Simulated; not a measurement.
Input of the run:

```
crystal:
  lattice:
    - [4.01830151, 0.0, 0.0]
    - [0.0, 4.01830151, 0.0]
    - [0.0, 0.0, 4.01830151]
  atoms:
    - { symbol: Ti, position: [0.0, 0.0, 0.0], spin: 1.0 }
    - { symbol: O, position: [0.5, 0.0, 0.0] }
    - { symbol: O, position: [0.0, 0.5, 0.0] }
    - { symbol: O, position: [0.0, 0.0, 0.5] }
    - { symbol: La, position: [0.5, 0.5, 0.5] }
  symmetry: { detect: false, time_reversal: true }
kpoints:
  mp_grid: { grid: [6, 6, 6], shift: [0, 0, 0] }
  band_path:
    path:
      - [0.0, 0.0, 0.0]
      - [0.0, 0.5, 0.0]
      - [0.5, 0.5, 0.0]
      - [0.0, 0.0, 0.0]
      - [0.5, 0.5, 0.5]
      - [0.0, 0.5, 0.0]
      - [0.5, 0.5, 0.5]
      - [0.5, 0.5, 0.0]
    npoints: 8
magnetization:
  spin_polarized: true
scf:
  occupations: { method: fermi_dirac, width: 0.0905 }
  lower_state_search: "off"
  max_iter: 200
hamiltonian:
  pseudopotentials: { kind: paw }
  xc: pbe
  hubbard:
    projectors: all-electron-ortho-atomic
    sites: [{ species: Ti, l: d, u_eff: 3.79 }]
basis:
  ecutwfc: 420
  fft_grid_basis: typed
output:
  forces: true
  stress: true
  eigenvalues: true
  bader: true
  populations: true
  elf: true
  write_potential: true
  volumetric_format: npy
  dos:
    e_range: [-12, 8]
    de: 0.05
    projected: { site_lists: { La: [La], O: [O], Ti: [Ti] } }
checkpoint:
  read: saved_state
```

What Bader charges does it give?

The Bader charges are Ti +2.06 e, La +2.04 e and O −1.37 e. Summed over the cell, Ti gives up most (2.1 e) and O takes most (4.1 e). The largest moments sit on Ti, up to 0.8 μB; the cell's net moment is 1.0 μB.

The structure was built from a prototype or by substitution, so it need not be a known phase.

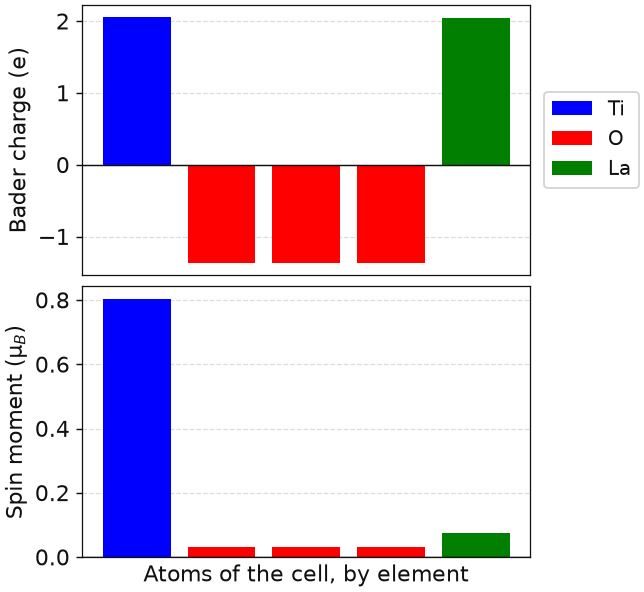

Bader charges of the atoms (positive: electrons lost), with their spin moments below.

Figure made from data computed with an electronic-structure code.

Time and hardware: the run behind this (5 atoms in its input) took 2.9 min of wall time on one thread (processor not recorded). The program was a development build.
